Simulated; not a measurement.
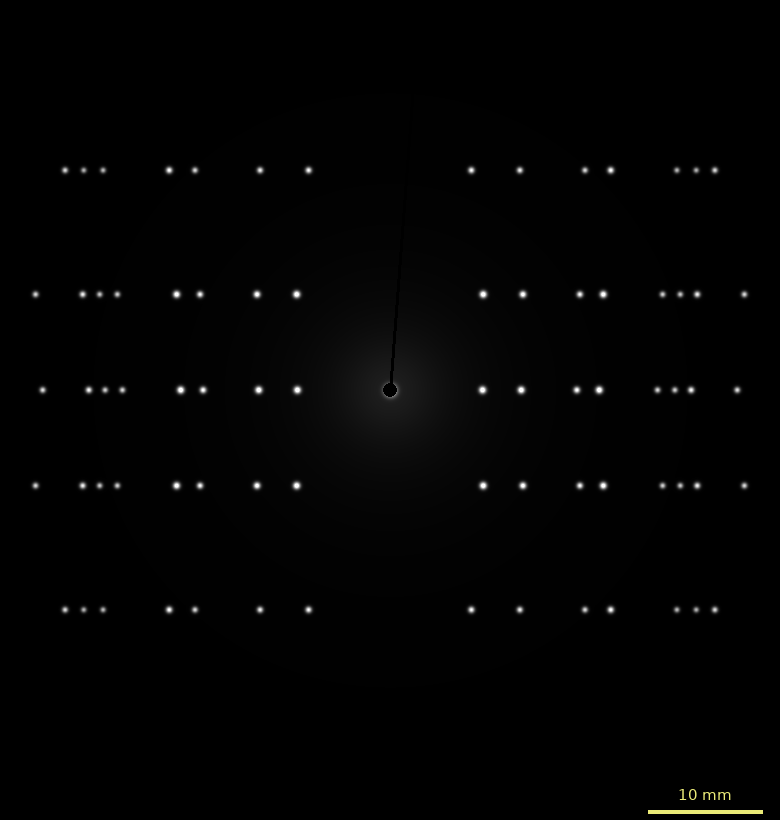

Simulated X-ray rotation photograph: Mo Kα radiation (λ = 0.7107 Å), cylindrical film of radius 30.0 mm unrolled, rotation axis vertical and normal to the beam, kinematic intensities without Lorentz or polarisation factors, the film spanning ±63° about the beam; spots down to d = 0.70 Å.

Q: What lattice repeat along the rotation axis do the layer lines give?

A: The first layer line lies 8.5 mm from the equator, so tan ν = 0.282, sin ν = 0.272 and the period is λ/sin ν = 2.61 Å. Further lines follow at 19.4 mm.

The crystal is Pd, space group Pm-3m (No. 221), a = 2.615 Å. Structure: the geometry relaxed with DFT, PBE, plane waves (420 eV) with PAW, scalar-relativistic; the starting structure was generated, so it need not be a known form of this composition.

Q: About which axis was it rotated?

A: About [001] (or an equivalent direction), whose length in the conventional cell is 2.615 Å.

The PBE relaxation behind this took 17 s on one thread of Intel Xeon Platinum 8259CL (Skylake/Cascade Lake). The command was `dft run input.yaml --threads 1 --pin off --max-ram 3584MiB --backend cpu --events-out ev --progress --plain --runs-dir out`. The host was shared, so the time is rough. The program was a development build.
